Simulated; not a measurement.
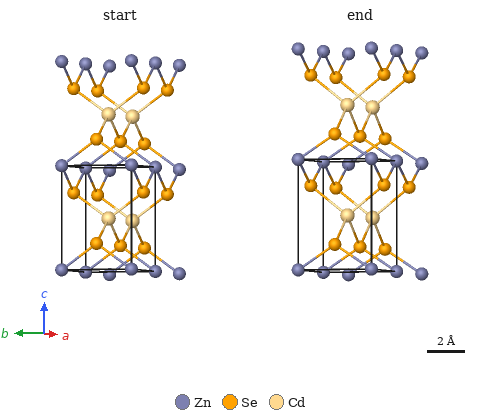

The structure of solid ZnCdSe$_{2}$ (a generated structure, set up in P-4m2) before (left) and after (right) a relaxation, at one scale.

Style: ball-and-stick. Shown: the cell of the calculation, repeated 2 × 1 × 2 with one cell outlined, from a free direction.

Computed with DFT, PBE, plane waves, PAW. Settings: plane-wave cutoff 420 eV; k-point mesh 6 × 6 × 4; occupations fermi dirac; smearing width 0.02 eV; no spin polarisation; cell and atoms relaxed; force threshold 0.005 eV/Å.

> Describe what moved and what it gained.

After 3 accepted moves (4 points after the start) the energy has fallen by 183 meV per atom. The largest force component goes from 1.9 to 0.004 eV/Å. The pressure goes from 12.57 to −0.01 GPa. The SCF was repeated once at an unchanged geometry on a basis and grid sized afresh for the cell, which shifted the energy by 1.0 meV per atom at most. The largest moves relative to the cell, 0.14 Å, are those of Se atoms. Zn and Cd stay in place. The volume changes by +17.0 %, with a = b 4.002 → 4.203 Å (+5.0 %), c 5.660 → 6.002 Å (+6.0 %). Among the contacts that change: Cd–Se 2.451 → 2.665 Å, Se–Zn 2.451 → 2.505 Å. Bond angles that change, for instance: Cd–Se–Cd 109.5° → 104.1°, Se–Cd–Se 109.5° → 104.1°, Zn–Se–Zn 109.5° → 114.1°. The space group stays P-4m2 (No. 115).

Run time: the PBE relaxation behind this (4 atoms in its input) took 45 s on 2 threads (processor not recorded). The command was `dft run input.yaml --threads 2 --pin off --max-ram 2211MiB --backend cpu --events-out ev --progress --plain --runs-dir out`. The program was a development build.
